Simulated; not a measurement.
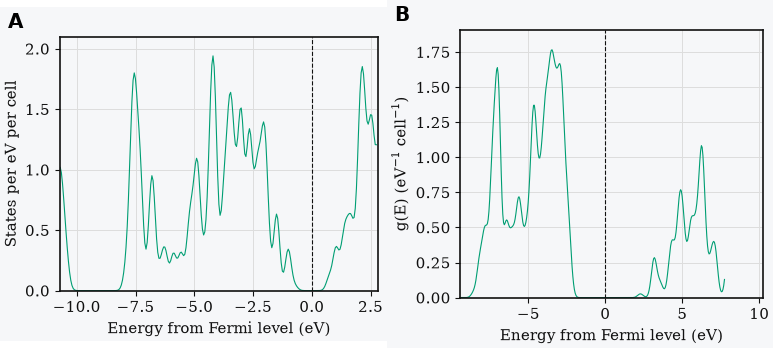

Two computed total densities of states (energies from the Fermi level, put mid-gap where there is a gap; curves built from the levels of the k mesh are broadened by Gaussians of 0.3 to 0.4 eV).

**Match each plot to its system.**
1. AlN, space group I-4m2, 2 atoms in the cell, zincblende type, epitaxial (xy) strain +1.0%; HSE06, the program
2. GaP, space group F-43m, 2 atoms in the cell, zincblende type, hydrostatic strain −3.0%; PBE, the program

A is 2 (GaP: gap 1.4 eV, 2 atoms in the cell); B is 1 (AlN: gap 4.4 eV, 2 atoms in the cell).

Of two timed runs behind this, the shorter needed 0.8 s of wall time and the longer 99 s, on 2 threads of AMD EPYC 7R13 (Zen 3), plus one NVIDIA H100 GPU for one of the runs. Shared hosts; development build.
